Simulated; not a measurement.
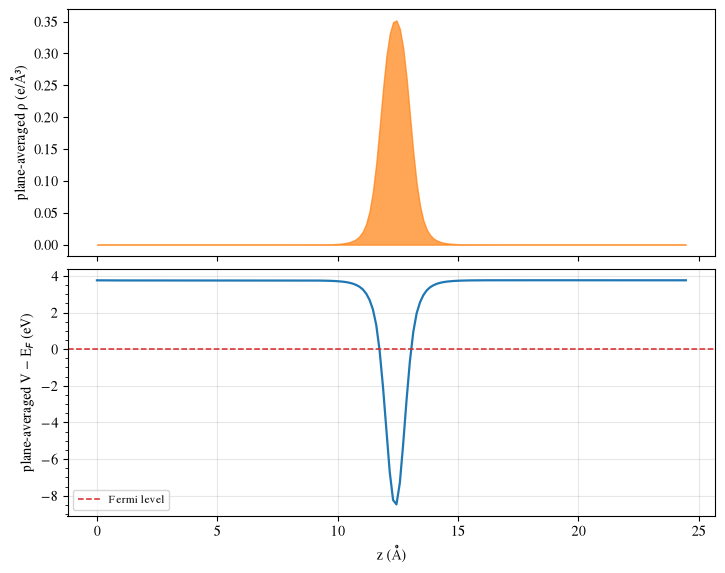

*RbH (slab). Plane average of the electrostatic potential energy of an electron and of the valence pseudo-density across the slab.*

Started from the honeycomb monolayer prototype, which need not be the ambient phase.

The calculation used DFT, LDA, plane waves, PAW.

The density is the valence pseudo-density of a PAW calculation; it isn't the true density close to the nuclei.

Q: How far above the Fermi level of the calculation is the vacuum level?

A: 3.8 eV. The slab has a gap, so where the Fermi level lies in it, or at its edge, is a convention, and this isn't a work function in the metallic sense.

Q: What are the slab's thickness and the vacuum gap?

A: The outermost nuclei are 0.0 Å apart, in 1 atomic plane; the rest of the cell's height, 24.6 Å, is vacuum.

Cost: the LDA single point behind this (2 atoms in its input) took 2.3 s of wall time on 2 threads of AMD EPYC 7R13 (Zen 3), with a peak memory of 0.58 GiB. The host was shared, so the time is rough. The program was a development build.
